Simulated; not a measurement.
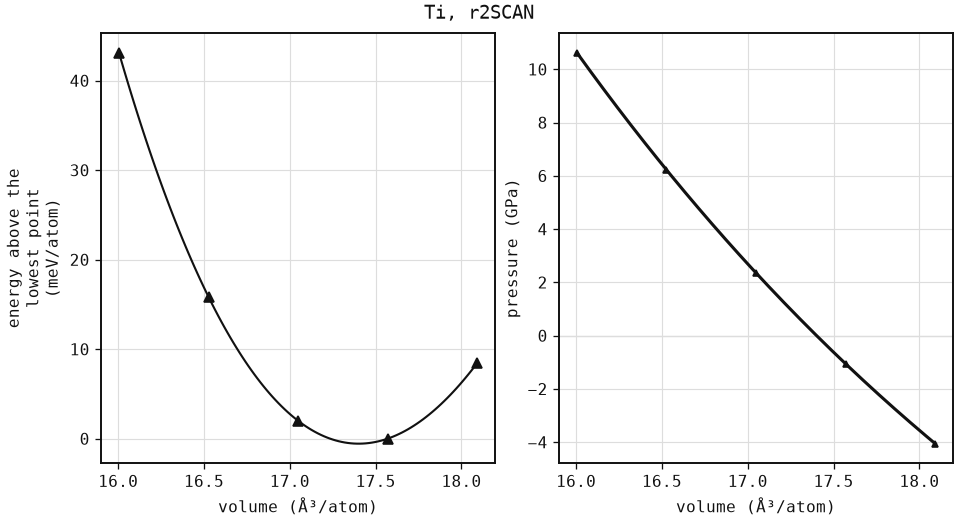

The figure shows the energy above the lowest point and pressure against volume for Ti, space group Fm-3m (No. 225) (one of a set of cubic test structures, which need not be the stable phase).

Computed with a development build: equation of state of a cubic crystal from periodic Kohn-Sham density functional theory without spin, third-order Birch-Murnaghan fit to the free energies; pressure corrected for the finite basis. Level: r2SCAN.

- structure type: fcc
- atoms in cell: 1
- space group number: 225
- lattice centring: face-centred primitive
- k mesh: 14×14×14
- occupation method: Fermi–Dirac
- occupation width: 0.1 eV
- wave cutoff: 500 eV
- datasets: soft-1 PAW
- density tolerance: 1e−07 eV
- bands: 10
- density cutoff ratio: 4
- search for lower states: default

What equilibrium volume and bulk modulus follow from the curve?

Answer. A third-order Birch–Murnaghan fit gives V0 = 17.40 Å³/atom, B0 = 111 GPa and B′ = 3.2.

Read off the course of the pressure.

Answer. It falls from 10.6 GPa at volume 16.00 Å³/atom to −4.1 GPa at 18.09 Å³/atom, and changes sign near 17.41 Å³/atom.

Caveats: cubic model structure, not the ambient form; modest k-mesh, values are not fully converged in k.
